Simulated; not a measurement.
Pt: geometry relaxation

Pt (P4/mmm, 3 atoms in the cell), computed with DFT PBE, scalar-relativistic, plane waves, PAW, no spin polarisation.

The structure was made by a generator, so it may or may not be a known phase.

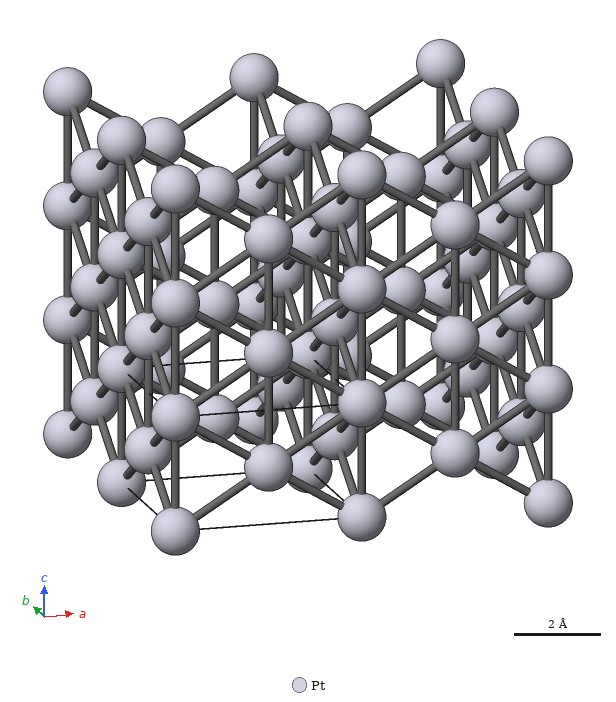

**Figure 1.** The structure as given in the input (ball-and-stick view of the cell of the calculation, repeated 2 × 2 × 3, seen slightly off an axis). Near neighbours in the crystal (not all of them lie inside the picture): Pt has 6 Pt at 2.65 to 2.76 Å; Pt has 10 Pt at 2.65 to 2.76 Å.

### Results in brief

- outcome: converged
- space group (tolerance 0.01 Å): P4/mmm (123)
- electrons treated: 54
- free energy: −37567.9094 eV
- Fermi energy: 17.117 eV
- gap on the k-point mesh: none (metallic)
- pressure: 0.00 GPa
- final volume: 56.82 Å³
- largest force (length of the vector) at the end: under 0.001 eV/Å
- final cell: a = 4.550 Å, b = 4.550 Å, c = 2.745 Å, α = 90.00°, β = 90.00°, γ = 90.00°
- hardware: 1 thread of Arm Neoverse V2, 24 GiB of memory available, shared host
- wall time: 74 s
- peak memory: 0.51 GiB

### Remarks

Spin–orbit coupling is left out, which matters for Pt.

### Input file
```yaml
crystal:
  lattice:
    - [4.5315583311, 0.0, 0.0]
    - [0.0, 4.5315583311, 0.0]
    - [0.0, 0.0, 2.7579094652]
  atoms:
    - { symbol: Pt, position: [0.0, 0.5, 0.5] }
    - { symbol: Pt, position: [0.5, 0.0, 0.5] }
    - { symbol: Pt, position: [0.0, 0.0, 0.0] }
basis:
  ecutwfc: 420
kpoints:
  mp_grid: { grid: [10, 10, 16] }
hamiltonian:
  xc: pbe
scf:
  occupations: { method: gaussian, width: 0.1 }
output:
  forces: true
  stress: true
  eigenvalues: true
  write_density: true
  write_potential: true
  elf: true
  volumetric_format: npy
relax:
  adjacent_minimum: "off"
  f_tol: 0.01
  max_steps: 80
  cell: { stress_tol: 0.05 }
```

Run as:
```bash
dft run input.yaml --threads 1 --pin off --max-ram 2560MiB --backend cpu --events-out ev --progress --plain --runs-dir out
```

### What the program printed
```
Engine: dft, aarch64-unknown-linux-gnu
Pseudopotentials: kind: paw
Pseudopotential: Pt, paw, valence charge 18, recommended cutoff 420 eV (normal), Pt.paw
Functional definition: PBE
  parameter kappa = 0.804
  parameter beta = 0.06672455060314922
  exchange = pbe_x(kappa = kappa, mu = beta*pi^2/3)
  correlation = pbe_c(beta = beta)
Crystal: 3 atoms, lattice volume = 56.634 Å³
Basis set: ecut = 420 eV, 1113 PW (Γ), exchange–correlation on 64×64×40 points (8 copies of the dense FFT grid, shifted against one another)
Bands: 33, of which v1, the nominal top of the filled ones, is band 27 counted from 1 (26 counted from 0)
Symmetry: 16 space group operations
Space group: P4/mmm (ITA 123), of the structure as read, at distance tolerance 3.8e-5 Å
k-points: 189 of 1600
Non-local potential: Pt, projectors of the file, l = 0: 3, l = 1: 2, l = 2: 2, l = 3: 1
PAW form: soft (Blöchl's): semilocal exchange-correlation on the pseudo side does not see the compensation charge
PAW one-centre angular grid: Pt, 590 points (default); XC on 64 Gauss nodes
Initial density: superposition of atomic densities (neutral atoms: chi_scale 0, normalization atom), corrected by the library's trained network
Initial wavefunctions: pseudopotential atomic-orbital guess
Functional: x = pbe(κ = 0.804, μ = 0.2195149727645171), c = pbe(β = 0.06672455060314922)
SCF iter   1: F=—  HF=-37567.907827 eV  |F-HF|=—  |Δ(HF+E_count)|=         —  Δρ=7.41e-3  dr2=9.40e-3  ethr=1.77e-3  ⟨swp⟩=6.2  Hψ=24414  notcnv=0  defer=2
preconditioner: auto → LDOS  [metal: Δε(μ)=0.003 eV  Ē_g=8.247 eV  σ=0.100 eV  W_gap=0.02  n_scr=18 (ndim 8)  ℏωp=27.0 eV  f_vac=0.062  D(μ)=5.16/eV (n_scr^D=66)  β→1.0]
SCF iter   2: F=—  HF=-37567.908532 eV  |F-HF|=—  |Δ(HF+E_count)|=   7.05e-4  Δρ=1.93e-3  dr2=1.25e-3  ethr=1.74e-5  ⟨swp⟩=2.2  Hψ=12507  notcnv=0  defer=22
SCF iter   3: F=—  HF=-37567.908265 eV  |F-HF|=—  |Δ(HF+E_count)|=   2.67e-4  Δρ=5.68e-4  dr2=1.41e-4  ethr=2.31e-6  ⟨swp⟩=2.5  Hψ=10488  notcnv=0  defer=22
SCF iter   4: F=—  HF=-37567.908235 eV  |F-HF|=—  |Δ(HF+E_count)|=   2.93e-5  Δρ=1.70e-4  dr2=2.13e-5  ethr=2.61e-7  ⟨swp⟩=2.3  Hψ=9291  notcnv=0  defer=22
SCF iter   5: F=—  HF=-37567.908219 eV  |F-HF|=—  |Δ(HF+E_count)|=   1.63e-5  Δρ=6.40e-5  dr2=4.40e-6  ethr=3.94e-8  ⟨swp⟩=1.4  Hψ=6140  notcnv=0  defer=22
SCF iter   6: F=-37567.908218 eV  HF=-37567.908218 eV  |F-HF|=7.17e-9  |Δ(HF+E_count)|=   5.36e-7  Δρ=1.19e-5  dr2=8.56e-8  ethr=1.85e-10  ⟨swp⟩=11.7  Hψ=45519  notcnv=0
SCF 1 converged in 6 iterations: F = -37567.908218 eV  dr2 = 8.56e-8
  greatest PAW one-centre occupation: 1.000 electrons in one spin orbital (limit 2), on the Pt atom at site 2 (counted from 0), in its partial waves of l = 0
relax step   1: F+E_penalty+E_count = -37567.90821835 eV  Δ(F+E_penalty+E_count) = +0.000e0 eV  max|allowed force component| = 5.785e-29 eV/Å  Δτ_max = 0.0000 Å  P = +0.328 GPa  Ω = 56.634 Å³  (6 SCF iters, dr2 threshold 1.00e-7 eV, accepted)
Crystal: 3 atoms, lattice volume = 56.952 Å³
Initial density: handed on by an earlier stage of this run
Initial wavefunctions: those handed on with the density
iter 1 solved again at ethr=2.71e-6 eV; its pass at ethr=3.10e-3 eV (dr2=1.46e-3 eV) is discarded
SCF iter   1: F=—  HF=-37567.909336 eV  |F-HF|=—  |Δ(HF+E_count)|=         —  Δρ=1.87e-3  dr2=1.44e-3  ethr=2.71e-6  ⟨swp⟩=2.0  Hψ=31350  notcnv=0
preconditioner: auto → LDOS  [metal: Δε(μ)=0.003 eV  Ē_g=8.194 eV  σ=0.100 eV  W_gap=0.02  n_scr=18 (ndim 8)  ℏωp=27.0 eV  f_vac=0.065  D(μ)=5.24/eV (n_scr^D=66)  β→1.0]
SCF iter   2: F=—  HF=-37567.909220 eV  |F-HF|=—  |Δ(HF+E_count)|=   1.16e-4  Δρ=8.25e-4  dr2=3.26e-4  ethr=2.67e-6  ⟨swp⟩=2.2  Hψ=10788  notcnv=0
SCF iter   3: F=—  HF=-37567.909152 eV  |F-HF|=—  |Δ(HF+E_count)|=   6.84e-5  Δρ=3.94e-4  dr2=1.22e-4  ethr=6.04e-7  ⟨swp⟩=2.7  Hψ=10960  notcnv=0
SCF iter   4: F=—  HF=-37567.909122 eV  |F-HF|=—  |Δ(HF+E_count)|=   2.97e-5  Δρ=1.92e-4  dr2=2.47e-5  ethr=2.27e-7  ⟨swp⟩=1.0  Hψ=6237  notcnv=0
SCF iter   5: F=—  HF=-37567.909119 eV  |F-HF|=—  |Δ(HF+E_count)|=   3.29e-6  Δρ=3.48e-5  dr2=1.25e-6  ethr=4.57e-8  ⟨swp⟩=1.0  Hψ=6240  notcnv=0
SCF iter   6: F=-37567.909118 eV  HF=-37567.909118 eV  |F-HF|=3.44e-9  |Δ(HF+E_count)|=   1.19e-7  Δρ=4.76e-6  dr2=1.06e-8  ethr=5.56e-10  ⟨swp⟩=9.9  Hψ=41991  notcnv=0
SCF 2 converged in 6 iterations: F = -37567.909118 eV  dr2 = 1.06e-8
relax step   2: F+E_penalty+E_count = -37567.90911842 eV  Δ(F+E_penalty+E_count) = -9.001e-4 eV  max|allowed force component| = 4.628e-29 eV/Å  Δτ_max = 0.0000 Å  P = -0.435 GPa  Ω = 56.952 Å³  energy of the carried Pulay correction = -1.177e-4 eV  (6 SCF iters, dr2 threshold 3.00e-7 eV, accepted)
Crystal: 3 atoms, lattice volume = 56.811 Å³
iter 1 solved again at ethr=2.57e-7 eV; its pass at ethr=3.10e-3 eV (dr2=1.39e-4 eV) is discarded
SCF iter   1: F=—  HF=-37567.909403 eV  |F-HF|=—  |Δ(HF+E_count)|=         —  Δρ=4.55e-4  dr2=1.22e-4  ethr=2.57e-7  ⟨swp⟩=3.0  Hψ=29438  notcnv=0
preconditioner: auto → LDOS  [metal: Δε(μ)=0.001 eV  Ē_g=8.211 eV  σ=0.100 eV  W_gap=0.00  n_scr=18 (ndim 8)  ℏωp=27.0 eV  f_vac=0.064  D(μ)=5.25/eV (n_scr^D=66)  β→1.0]
SCF iter   2: F=—  HF=-37567.909374 eV  |F-HF|=—  |Δ(HF+E_count)|=   2.86e-5  Δρ=2.56e-4  dr2=2.94e-5  ethr=2.25e-7  ⟨swp⟩=2.2  Hψ=10654  notcnv=0
SCF iter   3: F=—  HF=-37567.909368 eV  |F-HF|=—  |Δ(HF+E_count)|=   6.25e-6  Δρ=1.06e-4  dr2=9.68e-6  ethr=5.45e-8  ⟨swp⟩=2.6  Hψ=10716  notcnv=0
SCF iter   4: F=—  HF=-37567.909367 eV  |F-HF|=—  |Δ(HF+E_count)|=   1.01e-6  Δρ=5.14e-5  dr2=2.07e-6  ethr=1.79e-8  ⟨swp⟩=1.0  Hψ=6237  notcnv=0
SCF iter   5: F=-37567.909367 eV  HF=-37567.909367 eV  |F-HF|=9.54e-8  |Δ(HF+E_count)|=   2.44e-7  Δρ=1.05e-5  dr2=1.07e-7  ethr=5.56e-10  ⟨swp⟩=7.7  Hψ=40297  notcnv=0
SCF 3 converged in 5 iterations: F = -37567.909367 eV  dr2 = 1.07e-7
relax step   3: F+E_penalty+E_count = -37567.90936663 eV  Δ(F+E_penalty+E_count) = -2.482e-4 eV  max|allowed force component| = 3.215e-28 eV/Å  Δτ_max = 0.0000 Å  P = +0.062 GPa  Ω = 56.811 Å³  energy of the carried Pulay correction = -5.263e-5 eV  (5 SCF iters, dr2 threshold 3.00e-7 eV, accepted)
Crystal: 3 atoms, lattice volume = 56.825 Å³
iter 1 solved again at ethr=1.89e-8 eV; its pass at ethr=3.10e-3 eV (dr2=1.02e-5 eV) is discarded
SCF iter   1: F=—  HF=-37567.909388 eV  |F-HF|=—  |Δ(HF+E_count)|=         —  Δρ=1.24e-4  dr2=7.16e-6  ethr=1.89e-8  ⟨swp⟩=2.9  Hψ=27288  notcnv=0
preconditioner: auto → LDOS  [metal: Δε(μ)=0.004 eV  Ē_g=8.214 eV  σ=0.100 eV  W_gap=0.02  n_scr=18 (ndim 8)  ℏωp=27.0 eV  f_vac=0.064  D(μ)=5.25/eV (n_scr^D=66)  β→1.0]
SCF iter   2: F=—  HF=-37567.909367 eV  |F-HF|=—  |Δ(HF+E_count)|=   2.01e-5  Δρ=6.31e-5  dr2=1.76e-6  ethr=1.33e-8  ⟨swp⟩=2.1  Hψ=10267  notcnv=0
SCF iter   3: F=—  HF=-37567.909367 eV  |F-HF|=—  |Δ(HF+E_count)|=   3.89e-7  Δρ=2.72e-5  dr2=6.26e-7  ethr=3.25e-9  ⟨swp⟩=2.5  Hψ=10861  notcnv=0
SCF iter   4: F=—  HF=-37567.909367 eV  |F-HF|=—  |Δ(HF+E_count)|=   6.08e-8  Δρ=1.39e-5  dr2=1.31e-7  ethr=1.16e-9  ⟨swp⟩=1.0  Hψ=6237  notcnv=0
SCF iter   5: F=-37567.909367 eV  HF=-37567.909367 eV  |F-HF|=5.50e-9  |Δ(HF+E_count)|=   1.65e-8  Δρ=2.54e-6  dr2=6.06e-9  ethr=6.16e-11  ⟨swp⟩=7.0  Hψ=36763  notcnv=0
SCF 4 converged in 5 iterations: F = -37567.909367 eV  dr2 = 6.06e-9
relax step   4: F+E_penalty+E_count = -37567.90936699 eV  Δ(F+E_penalty+E_count) = -3.618e-7 eV  max|allowed force component| = 2.472e-29 eV/Å  Δτ_max = 0.0000 Å  P = +0.000 GPa  Ω = 56.825 Å³  energy of the carried Pulay correction = -5.996e-5 eV  (5 SCF iters, dr2 threshold 3.33e-8 eV, accepted)
Initial wavefunctions: pseudopotential atomic-orbital guess (no wavefunctions were taken with the density)
iter 1 solved again at ethr=7.69e-8 eV; its pass at ethr=3.10e-3 eV (dr2=4.15e-5 eV) is discarded
SCF iter   1: F=—  HF=-37567.909434 eV  |F-HF|=—  |Δ(HF+E_count)|=         —  Δρ=3.89e-5  dr2=4.57e-8  ethr=7.69e-8  ⟨swp⟩=4.2  Hψ=42962  notcnv=0
preconditioner: auto → LDOS  [metal: Δε(μ)=0.003 eV  Ē_g=8.214 eV  σ=0.100 eV  W_gap=0.02  n_scr=18 (ndim 8)  ℏωp=27.0 eV  f_vac=0.064  D(μ)=5.25/eV (n_scr^D=66)  β→1.0]
SCF iter   2: F=—  HF=-37567.909419 eV  |F-HF|=—  |Δ(HF+E_count)|=   1.45e-5  Δρ=6.09e-6  dr2=9.86e-9  ethr=8.46e-11  ⟨swp⟩=2.6  Hψ=11777  notcnv=0
SCF iter   3: F=—  HF=-37567.909419 eV  |F-HF|=—  |Δ(HF+E_count)|=   5.52e-9  Δρ=1.69e-6  dr2=1.43e-9  ethr=1.83e-11  ⟨swp⟩=2.0  Hψ=10076  notcnv=0
SCF iter   4: F=—  HF=-37567.909419 eV  |F-HF|=—  |Δ(HF+E_count)|=   2.23e-9  Δρ=5.00e-7  dr2=2.37e-10  ethr=2.65e-12  ⟨swp⟩=2.3  Hψ=9424  notcnv=0
SCF iter   5: F=—  HF=-37567.909419 eV  |F-HF|=—  |Δ(HF+E_count)|=  8.00e-11  Δρ=2.42e-7  dr2=4.77e-11  ethr=1.00e-12  ⟨swp⟩=1.0  Hψ=6237  notcnv=0
SCF iter   6: F=-37567.909419 eV  HF=-37567.909419 eV  |F-HF|=7.28e-12  |Δ(HF+E_count)|=  7.28e-12  Δρ=4.48e-8  dr2=1.33e-12  ethr=1.00e-12  ⟨swp⟩=6.4  Hψ=27703  notcnv=0
SCF 5 converged in 6 iterations: F = -37567.909419 eV  dr2 = 1.33e-12
relax step   5: F+E_penalty+E_count = -37567.90941937 eV  Δ(F+E_penalty+E_count) = -5.239e-5 eV  max|allowed force component| = 7.889e-30 eV/Å  Δτ_max = 0.0000 Å  P = -0.001 GPa  Ω = 56.825 Å³  stress off target by 3.93e-3 GPa  SCF on the basis re-selected at this cell (its energy is not comparable with the rows above)  (6 SCF iters)
```

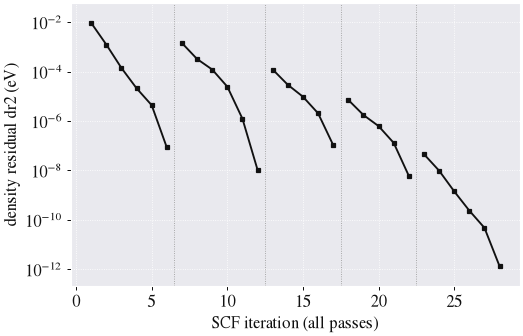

**Figure 2.** Convergence of the self-consistent field: density residual dr2 against the SCF iteration. The dotted lines part the SCF passes of the relaxation: geometry steps, rejected trials and re-solves on a re-selected basis. The 5 passes take 5 to 6 iterations each, 28 in all.

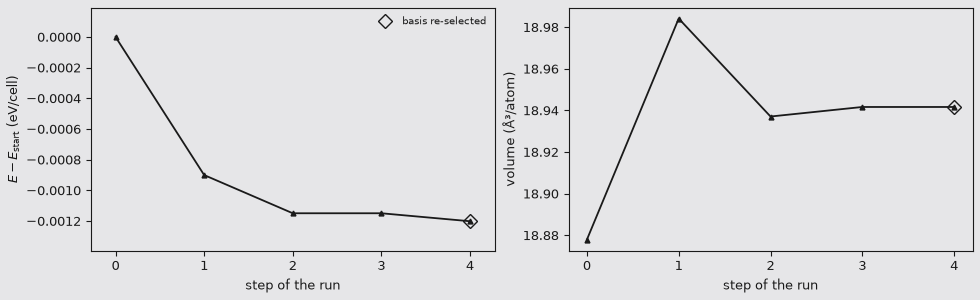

**Figure 3.** Progress of the relaxation, step by step (the first geometry is step 0 here and step 1 in the log). The atoms keep their places relative to the cell (all moves are under 0.005 Å). The volume changes by +0.3 %, with a = b 4.532 → 4.550 Å (+0.4 %), c 2.758 → 2.745 Å (−0.5 %). Among the contacts that change: Pt1–Pt1 2.758 → 2.745 Å, Pt1–Pt3 2.652 → 2.657 Å. The space group stays P4/mmm (No. 123). Over 3 geometry steps the energy falls by 1.1 meV per cell of the calculation. All forces vanish by symmetry, so only the cell relaxes. Pressure: 0.33 GPa at the start and 0.00 GPa at the end. A last SCF at the same geometry on a re-selected plane-wave basis shifts the energy by −0.1 meV per cell of the calculation. (Atoms are counted from 1 in the order of the input.)

```
basis re-selected at this cell: Δ(F+E_penalty+E_count) = -5.239e-5 eV, ΔP = -0.001 GPa vs the last step (what re-selecting the basis moved, of the pressure what is left beyond the Pulay correction that the steps carried, after the strain that the cell walked since its last selection, with what the two solves' SCF thresholds leave and, on support functions, any second-order correction that the steps lacked; it is no measure of the basis error at this ecutwfc). This SCF's stress stands 3.93e-3 GPa from its target on what of the cell is left free (relax.cell.stress_tol is 5.00e-2 GPa) and its largest allowed force component is 7.89e-30 eV/Å (relax.f_tol is 1.00e-2 eV/Å): within both
SCF converged after 6 iterations
Free energy (F): -37567.909419 eV
Harris-Foulkes:  -37567.909419 eV  (|F-HF|=7.28e-12)
Internal energy: -37567.883167 eV  (E = F + TS)
E sigma→0 (E₀):  -37567.896293 eV
Entropy (-TS):   -0.026252 eV (-8.751 meV/atom)
Fermi energy:    17.116594 eV
--- Per-component energies (eV) ---
  E_band       = -696.984922
  E_kinetic    = 1910.703618
  E_local      = -6181.112849  (includes V_loc(G=0)·N_el)
  E_nonlocal   = 599.809179
  E_hartree    = 2373.043592
  E_xc         = -783.543019
  E_vxc        = -905.931289  (∫ρ·V_xc dr)
  E_paw        = -28362.352510  (= ΣΔE_a)
  E_vpaw       = -866.541341  (= ΣTr[D̂ρ^β])
  E_aug_tail   = 0.000569  (compensation charges beyond the density's cutoff)
  E_ewald      = -7124.431748
  E_smearing   = -0.026252  (= −TS)
  E_closure    = 0.000000  (closes the sum)
  Σ components = -37567.909419   (vs F -37567.909419, Δ=0.00e0)
--- Forces (eV/Å), atoms counted from 1 ---
  atom   1  Pt     0.00000000    -0.00000000     0.00000000
  atom   2  Pt     0.00000000     0.00000000     0.00000000
  atom   3  Pt    -0.00000000    -0.00000000     0.00000000
  max |Σ_I F_I| component: 1.42e-29 eV/Å
--- Stress (GPa, compression-positive) ---
       -0.002931       0.000000       0.000000
        0.000000      -0.002931       0.000000
        0.000000       0.000000       0.003928
  P = ⅓ Tr σ = -0.0006 GPa (-0.006 kbar)
--- Band table (eV; the first three rows and the last of 189) ---
  k-point 0: bands = ["-81.6160", "-80.6271", "-80.6259", "-35.8653", "-35.8500", "-35.8500", "-35.0028", "-35.0028", "-34.8569", "-34.8504", "-34.4592", "-34.4592", "8.0330", "10.4803", "10.6633", "11.7231", "13.3469", "13.3469", "13.7161", "13.7479", "14.6621", "16.6057", "16.6980", "16.6980", "16.7663", "17.2561", "18.0880", "18.0880", "18.1802", "18.1802", "22.2795", "25.2296", "25.8332"]
  k-point 1: bands = ["-81.6155", "-80.6267", "-80.6254", "-35.8757", "-35.8456", "-35.8456", "-35.0054", "-35.0054", "-34.8676", "-34.8617", "-34.4583", "-34.4583", "8.1502", "10.5963", "10.7689", "11.7692", "13.2946", "13.2946", "13.7609", "13.8239", "14.7321", "16.5129", "16.5129", "16.6138", "16.7219", "17.1864", "17.1864", "17.2450", "19.1954", "19.1954", "22.2508", "25.1646", "26.0714"]
  k-point 2: bands = ["-81.6140", "-80.6254", "-80.6240", "-35.9054", "-35.8330", "-35.8330", "-35.0128", "-35.0128", "-34.8980", "-34.8938", "-34.4556", "-34.4556", "8.4930", "10.9320", "11.0703", "11.9062", "13.1508", "13.1508", "13.8859", "14.0545", "14.9485", "15.9142", "15.9142", "16.5042", "16.5042", "16.5889", "16.6368", "17.2096", "20.3083", "20.3083", "22.1787", "24.9552", "26.7381"]
  k-point 188: bands = ["-81.6020", "-80.6139", "-80.6139", "-36.1971", "-35.7760", "-35.7760", "-35.0806", "-35.0806", "-35.0576", "-35.0369", "-34.4575", "-34.4130", "10.2933", "10.2933", "10.6720", "11.2015", "12.2063", "14.9628", "15.0991", "15.0991", "16.1896", "17.1497", "17.1497", "17.3180", "17.9231", "18.0395", "18.0395", "18.4481", "19.3927", "19.3927", "21.7624", "24.2609", "24.2609"]
--- Relaxed structure (4 steps of the walk, 4 accepted, 1 SCFs on fresh bases) ---
  F+E_penalty+E_count = -37567.90941937 eV   max|allowed force component| = 7.889e-30 eV/Å   (the final SCF, on the basis selected at the relaxed cell)
  cell:  # Å, volume = 56.8250 Å³
    - [4.5501907313873025, 1.7754960308517137e-35, 0.0]
    - [1.7754960308517137e-35, 4.5501907313873025, 0.0]
    - [0.0, 0.0, 2.7446068330991125]
  atoms:
    - { symbol: Pt, position: [-2.351909579164195e-36, 0.5, 0.5] }
    - { symbol: Pt, position: [0.5, 1.5218238453415384e-37, 0.5] }
    - { symbol: Pt, position: [3.0436476906830768e-37, -9.684333561264332e-38, 0.0] }
```

### Trajectory as extended XYZ (Å, eV, eV/Å), 5 frames, from step=1 to step=5
```
3
Lattice="4.5316 0.0000 0.0000 0.0000 4.5316 0.0000 0.0000 0.0000 2.7579" Properties=species:S:1:pos:R:3:forces:R:3 step=1 energy=-37567.90822 pressure_GPa=0.33
Pt    0.0000    2.2658    1.3790    0.0000   0.0000   0.0000
Pt    2.2658    0.0000    1.3790    0.0000   0.0000   0.0000
Pt    0.0000    0.0000    0.0000    0.0000   0.0000   0.0000
3
Lattice="4.5525 0.0000 0.0000 0.0000 4.5525 0.0000 0.0000 0.0000 2.7480" Properties=species:S:1:pos:R:3:forces:R:3 step=2 energy=-37567.90912 pressure_GPa=-0.44
Pt    0.0000    2.2763    1.3740    0.0000   0.0000   0.0000
Pt    2.2763    0.0000    1.3740    0.0000   0.0000   0.0000
Pt    0.0000    0.0000    0.0000    0.0000   0.0000   0.0000
3
Lattice="4.5506 0.0000 0.0000 0.0000 4.5506 0.0000 0.0000 0.0000 2.7435" Properties=species:S:1:pos:R:3:forces:R:3 step=3 energy=-37567.90937 pressure_GPa=0.06
Pt    0.0000    2.2753    1.3717    0.0000   0.0000   0.0000
Pt    2.2753    0.0000    1.3717    0.0000   0.0000   0.0000
Pt    0.0000    0.0000    0.0000    0.0000   0.0000   0.0000
3
Lattice="4.5502 0.0000 0.0000 0.0000 4.5502 0.0000 0.0000 0.0000 2.7446" Properties=species:S:1:pos:R:3:forces:R:3 step=4 energy=-37567.90937 pressure_GPa=0.00
Pt    0.0000    2.2751    1.3723    0.0000   0.0000   0.0000
Pt    2.2751    0.0000    1.3723    0.0000   0.0000   0.0000
Pt    0.0000    0.0000    0.0000    0.0000   0.0000   0.0000
3
Lattice="4.5502 0.0000 0.0000 0.0000 4.5502 0.0000 0.0000 0.0000 2.7446" Properties=species:S:1:pos:R:3:forces:R:3 step=5 energy=-37567.90942 pressure_GPa=-0.00
Pt    0.0000    2.2751    1.3723    0.0000   0.0000   0.0000
Pt    2.2751    0.0000    1.3723    0.0000   0.0000   0.0000
Pt    0.0000    0.0000    0.0000    0.0000   0.0000   0.0000
```

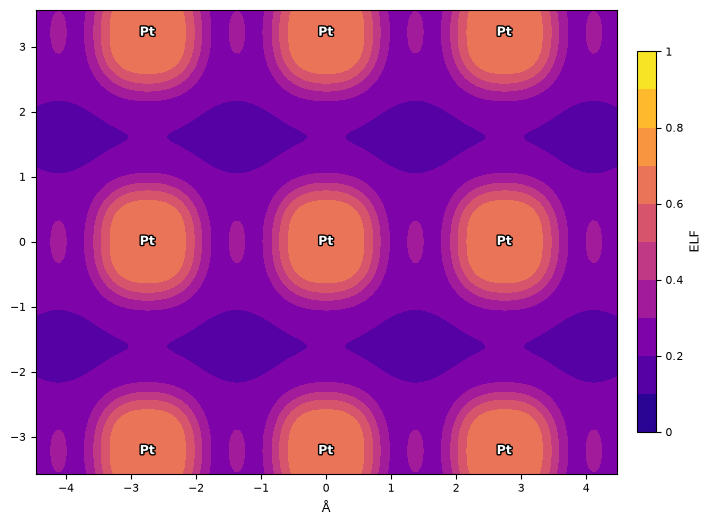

**Figure 4.** ELF on the (11̄0) plane of the conventional cell. The section cuts through Pt sites. Pt–Pt (2.74 Å): the ELF is about 0.30 at the midpoint (no shared electron pair). The strong features right at Pt lie inside the PAW spheres (semicore, d or f shells) and say nothing about bonding. In a PAW calculation such maps are meaningful between the atoms, not at the nuclei.
